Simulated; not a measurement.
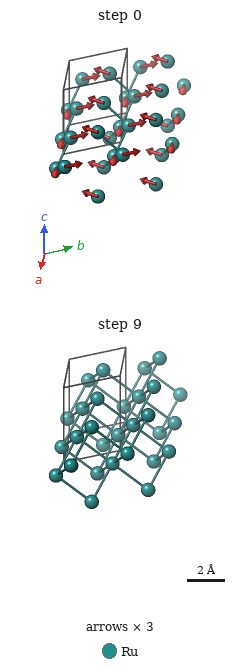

The structure of crystalline Ru (built on the trigonal selenium_152 type) (coarse preliminary run) before (top) and after (bottom) a relaxation, at one scale. The red arrows give the displacements (the part carried along by the change of the cell is left out), 3 times their true length.

A ball-and-stick model of the cell of the calculation, repeated 3 × 2 × 1 with one cell outlined, seen from a free direction.

Case: trigonal selenium type (P3_121, No. 152).

These are results of an electronic-structure code, DFT PBEsol, scalar-relativistic, plane waves, PAW, not measurements. Settings: plane-wave cutoff 420 eV; k-point mesh 6 × 6 × 4; occupations gaussian; smearing width 0.1 eV; no spin polarisation; cell and atoms relaxed; force threshold 0.04 eV/Å; at most 70 steps.

Summarise the run.

The largest moves relative to the cell, 0.37 Å, are those of Ru atoms. The volume changes by +10.1 %, with a = b 3.482 → 3.391 Å (−2.6 %), c 3.950 → 4.587 Å (+16.1 %). Some distances before and after: Ru–Ru 1.892 → 2.487 Å, Ru–Ru 2.740 → 2.483 Å. Bond angles that change, for instance: Ru–Ru–Ru 103.1° → 93.8°. The space group (tolerance 0.01 Å) goes from P3_121 (No. 152) to R-3m (No. 166). Over 7 accepted moves (9 points after the start) the energy falls by 2592 meV per atom. Largest force component: 20 eV/Å at the start, 0.0013 eV/Å at the end. The pressure goes from 132.02 to −0.07 GPa. At 2 points the geometry stayed and the basis and grid were re-selected for the new cell (energy shift of 4.8 meV per atom at most each time). The run took roughly 30 core-seconds on a shared host.

Limits of the set-up: the k-point mesh may be coarse for a cell with partly filled bands.
